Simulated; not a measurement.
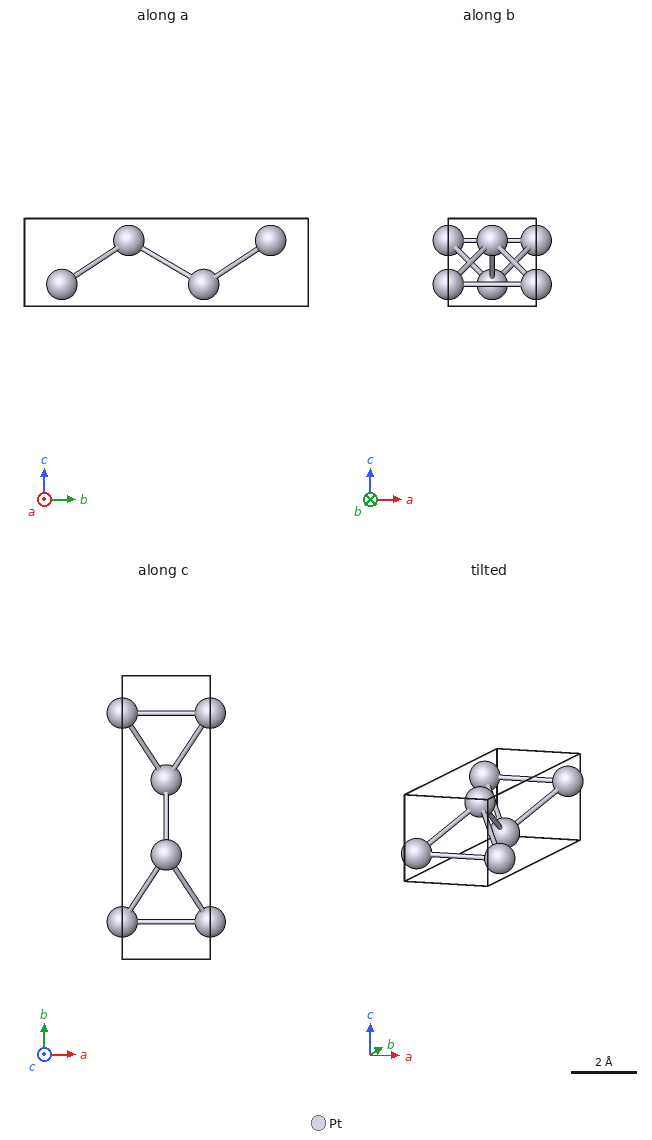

View along the a axis, along the b axis, along the c axis and slightly off an axis, drawn as a ball-and-stick model. The wireframe shows the conventional unit cell.

Lattice parameters: a = 2.727 Å, b = 8.799 Å, c = 2.726 Å, α = 90.00°, β = 90.00°, γ = 90.00°.

**Reconstruct the structure as a table of Wyckoff sites, with free fractional coordinates to two decimals.**

Space group Cmcm (No. 63).
```
atom  site     x     y     z
  Pt    4c  0.00  0.13  0.25
```

Provenance: a structure type filled with this element by a generator (whether the element takes this form wasn't checked). Atoms and cell were optimised with DFT PBE, scalar-relativistic, plane waves, PAW.

Run time: the PBE cell relaxation behind this (2 atoms in its input) needed 2.2 min (wall time) on one thread (processor not recorded). The program was a development build.
